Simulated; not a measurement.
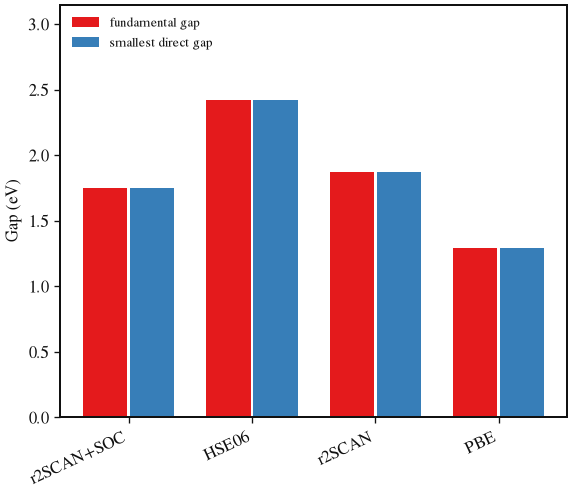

Gaps of ZnSe, space group F-43m (No. 216), 2 atoms in the cell, zincblende type, at several levels of theory on one cell (plane waves and PAW; edges over the mesh and the special points).

**How does the gap depend on the level, and does its kind change?**

In rising order: PBE 1.29 eV, r2SCAN+SOC 1.75 eV, r2SCAN 1.87 eV and HSE06 2.42 eV. It is direct at every level.

Run times: 4 timed runs behind this took 1.1 to 22 s of wall time each, on 2 threads of AMD EPYC 7R13 (Zen 3), plus one NVIDIA H100 GPU for 2 of the runs. Shared hosts; development build.
